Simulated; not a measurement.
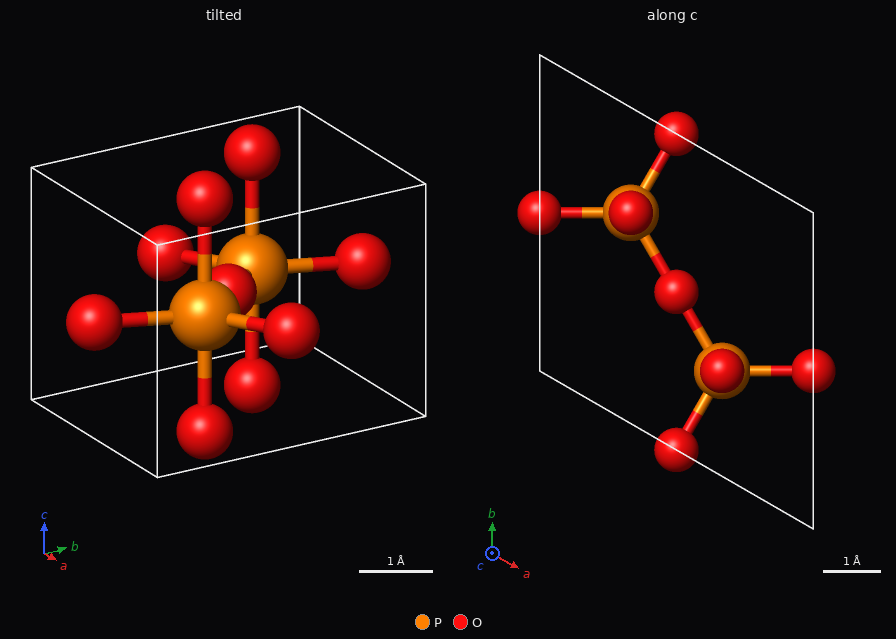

Structure drawing (ball-and-stick), viewed slightly off an axis and along the c axis. The outline marks the conventional unit cell. Cell: a = 5.56 Å, b = 5.56 Å, c = 3.28 Å, α = 90.00°, β = 90.00°, γ = 120.00°.

The structure was taken from a structure type filled with these elements by a generator (whether the compound takes this form wasn't checked). Earlier steps of the study may have refined or changed the cell and positions. It went into a calculation with the program.

State composition, symmetry and coordination.

The formula is P$_{2}$O$_{5}$. It takes space group P6/mmm (No. 191) on a primitive hexagonal lattice. The cell comprises 1 formula unit: 2 P, 5 O. The coordination shell of P holds five O in a trigonal bipyramidal arrangement at about 1.6 Å. Around each O lie two P in a linear arrangement at about 1.6 Å. The bonds build a three-dimensional framework.

Calculation details: unnamed code, DFT PBE, scalar-relativistic, plane waves, PAW; a cutoff energy of 420 eV, the zone sampled with 6×6×8 points, Gaussian smearing of 0.02 eV, no spin polarisation.

How large a gap does the method give, if there is one?

A semiconductor at this level, with a gap of 1.22 eV, indirect.

What net charge does each kind of atom have (Bader)?

P +3.84 e; O -1.53 e.

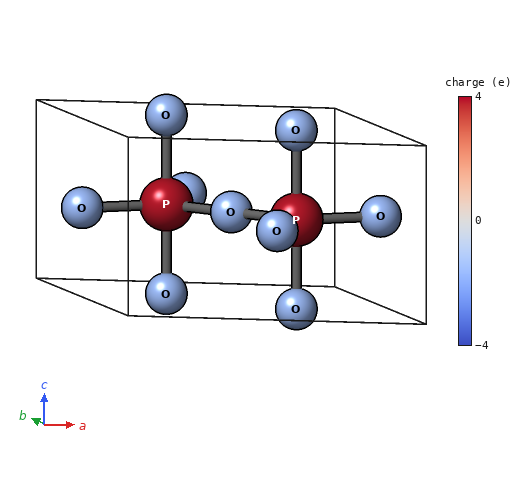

The atoms coloured by those charges. The run's cell of 7 atoms is drawn.

Is the structure relaxed at this level of theory?

Yes. All forces vanish to within 0.01 eV/Å. The pressure is 0.0 GPa, close to zero.

Cost: the PBE single point behind this (7 atoms in its input) took 64 s of wall time on one thread of Arm Neoverse V2, with a peak memory of 0.45 GiB. Launch command: `dft run input.yaml --threads 1 --pin off --max-ram 2048MiB --backend cpu --events-out ev --progress --plain --runs-dir out`. The host was shared with other jobs. The program was a development build.
